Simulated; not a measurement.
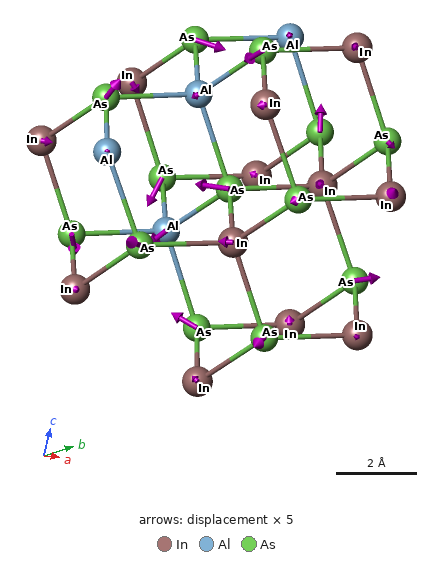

This is a relaxation of a crystal of In40Al24As64 (a generated structure, set up in P1). The starting structure is drawn; purple arrows show the displacements, 5 times their true length.

Style: ball-and-stick. Shown: the atoms within 5.0 Å of the atom that moves most (axes of the cell of the calculation), from a free direction.

Computed with DFT, PBEsol, PAW, plane waves. (plane-wave cutoff 420 eV; k-point mesh 1 × 1 × 1; mesh shifted by (0.5, 0.5, 0.5); no spin polarisation; cell relaxed at fixed shape; force threshold 0.03 eV/Å; at most 80 steps)

### Describe the change and its energy.

After 4 geometry steps the energy has fallen by 5.280 eV per cell of the calculation. The largest force component goes from 1.8 to 0.026 eV/Å. The pressure goes from 0.57 to −0.01 GPa. The largest move relative to the cell is that of an As atom, 0.21 Å along [−2 −2 1]. By element the largest moves are As 0.21 Å, In 0.14 Å, Al 0.12 Å. The volume changes by −0.2 %, with a = b = c 16.773 → 16.762 Å (−0.1 %). Near-neighbour distances that change, for instance: Al–As 2.619 → 2.467 Å, Al–As 2.589 → 2.459 Å, Al–As 2.612 → 2.488 Å, As–In 2.513 → 2.634 Å. Bond angles that change, for instance: Al–As–Al 108.7° → 115.4°, As–Al–As 109.3° → 114.7°, As–In–As 109.7° → 104.8°. The space group stays P1 (No. 1). Cost: 17 s on 1 × NVIDIA GB300 Max-Q with 8 threads of Arm Neoverse-V2, peak memory 3.1 GiB.
